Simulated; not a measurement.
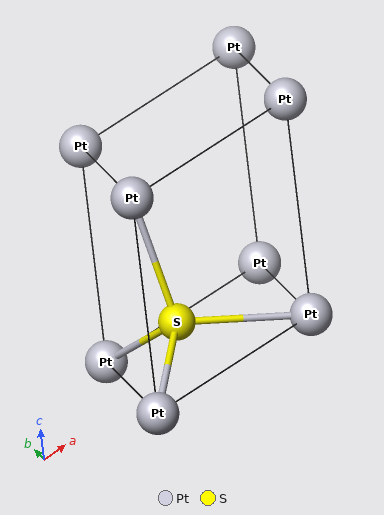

Ball-and-stick representation of a periodic structure, projected slightly off an axis. The parallelepiped is the simulation cell.

The calculation's input:
```yaml
crystal:
  lattice:
    - [0.0, 2.7903193278, 2.7903193278]
    - [2.7903193278, 0.0, 2.7903193278]
    - [2.7903193278, 2.7903193278, 0.0]
  atoms:
    - { symbol: Pt, position: [0.0, 0.0, 0.0], spin: 0.05 }
    - { symbol: S, position: [0.25, 0.25, 0.25] }
basis:
  ecutwfc: 420
  ecutrho_ratio: 4
kpoints:
  mp_grid: { grid: [10, 10, 10] }
hamiltonian:
  xc: pbe
scf:
  occupations: { method: gaussian, width: 0.05 }
output:
  forces: true
  stress: true
  eigenvalues: true
  populations: true
magnetization:
  spin_polarized: true
```
Run as:
```sh
dft run input.yaml --threads 2 --pin off --max-ram 2662MiB --backend cpu --events-out ev --progress --plain --runs-dir out
```

Computational set-up: unnamed code, DFT PBE, scalar-relativistic, plane waves, PAW, a cutoff energy of 420 eV, 10×10×10 k-mesh, Gaussian smearing of 0.05 eV, collinear spins.

Question: Is it conducting or gapped at this level?

Answer: No gap: in this calculation bands cross the Fermi level.

Question: Would the cell expand or shrink if it could?

Answer: The computed pressure is -8.2 GPa (stretched: it would shrink).

Question: Is the computed state a magnetic one?

Answer: No: the moments vanish.

The structure was taken from a structure type filled with these elements by a generator (whether the compound takes this form wasn't checked). The cell was then set to another volume. It was the input of a calculation with the program.

At this level of theory the run's own cell isn't at rest (stretched, at -8 GPa), so its distances can differ from those at equilibrium, the more so the softer the solid, and its magnetic state may change on relaxation.

The PBE single point behind this (2 atoms in its input) took 4.1 s on 2 threads of Arm Neoverse V2, with a peak memory of 0.36 GiB. The host was shared, and the program was a development build.
